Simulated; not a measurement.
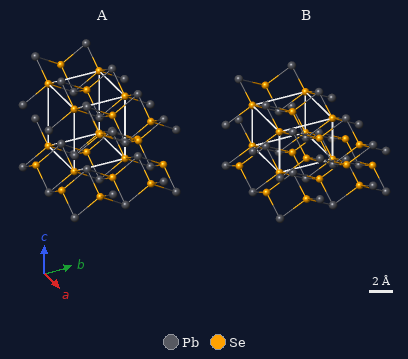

Two geometries of solid PbSe (built on the PbO type), drawn at one scale. One is the start of a relaxation, the other its converged end. A ball-and-stick model of the cell of the calculation, repeated 2 × 1 × 1 with one cell outlined, seen from a free direction.

All numbers below come from an electronic-structure code, DFT PBE, scalar-relativistic, plane waves, PAW. Set-up: plane-wave cutoff 420 eV; k-point mesh 8 × 8 × 6; occupations gaussian; smearing width 0.05 eV; no spin polarisation; cell and atoms relaxed; force threshold 0.01 eV/Å; at most 60 steps.

Question: Which of the two is the end point?

Answer: Structure B is the relaxed one. The largest moves relative to the cell, 0.34 Å, are those of Pb atoms. Se stays in place. The drawn cell changes as follows: a = b 5.118 → 5.349 Å (+4.5 %), c 6.449 → 4.221 Å (−34.5 %); the volume changes by −28.5 %. Near-neighbour distances that change, for instance: Pb–Se 2.980 → 2.993 Å. Bond angles that change, for instance: Se–Pb–Se 118.3° → 126.7°, Pb–Se–Pb 118.3° → 126.7°, Se–Pb–Se 74.8° → 78.4°. The space group stays P4/nmm (No. 129). The energy falls by 0.409 eV per cell of the calculation in 12 accepted moves (13 points after the start). Largest force component: 0.62 eV/Å at the start, 0.0045 eV/Å at the end. The pressure goes from −0.82 to 0.03 GPa. The SCF was repeated once at an unchanged geometry on a basis and grid sized afresh for the cell, which shifted the energy by 0.8 meV per cell of the calculation at most. Cost: 3 min on 2 threads of Arm Neoverse V2, with other jobs on the host, peak memory 0.6 GiB.

Limits of the set-up: layers or molecules are held without a dispersion correction, so any spacing between them is unreliable.
